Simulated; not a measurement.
System: Te, space group Im-3m (No. 229).

The given structure:
```cif
data_structure
_symmetry_space_group_name_H-M 'P 1'
_symmetry_Int_Tables_number 1
_cell_length_a 3.3547
_cell_length_b 3.3547
_cell_length_c 3.3547
_cell_angle_alpha 109.471
_cell_angle_beta 109.471
_cell_angle_gamma 109.471
_cell_volume 29.06
loop_
_atom_site_label
_atom_site_type_symbol
_atom_site_fract_x
_atom_site_fract_y
_atom_site_fract_z
_atom_site_occupancy
Te1 Te 0.00000 0.00000 0.00000 1
```

Calculation: plane-wave DFT, scalar-relativistic PAW made under PBE with cores redone for the functional, no dispersion; the given relaxed cell is scaled uniformly, energy at zero smearing counts from the unscaled cell, pressure at the given Fermi-Dirac smearing is positive in compression. Level: revPBE, no spin polarisation.

wave cutoff 420 eV; smearing width 0.1 eV; k mesh 13×13×13.

V(given) is 29.06 Å³/atom.

Describe the result: the energy change per atom and pressure against V/V(given). The V/V(given) takes the values 0.88, 0.92, 0.96, 1.00, 1.04, 1.08, 1.12.

A third-order Birch–Murnaghan fit gives V0 = 28.97 Å³/atom, B0 = 52.1 GPa and B′ = 5.0. The energy change per atom is 82.89 meV at V/V(given) 0.88 and 57.01 meV at 1.12; the lowest computed point is at V/V(given) 1.00 (0.00 meV), and no other minimum shows. The pressure falls from 8.87 GPa at V/V(given) 0.88 to −4.41 GPa at 1.12, and changes sign near 1.00.

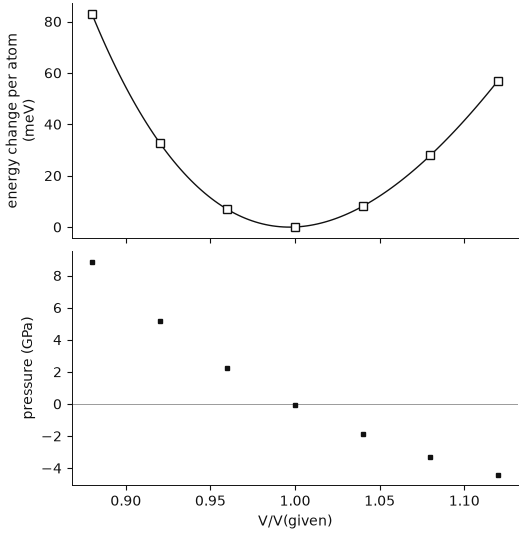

Time and hardware: 7 timed runs behind this (revPBE equation of state) took 0.74 to 0.99 s of wall time each (median 0.89 s), on 2 threads of Intel Xeon 6975P-C (Granite Rapids). The hosts were shared, and the program was a development build.
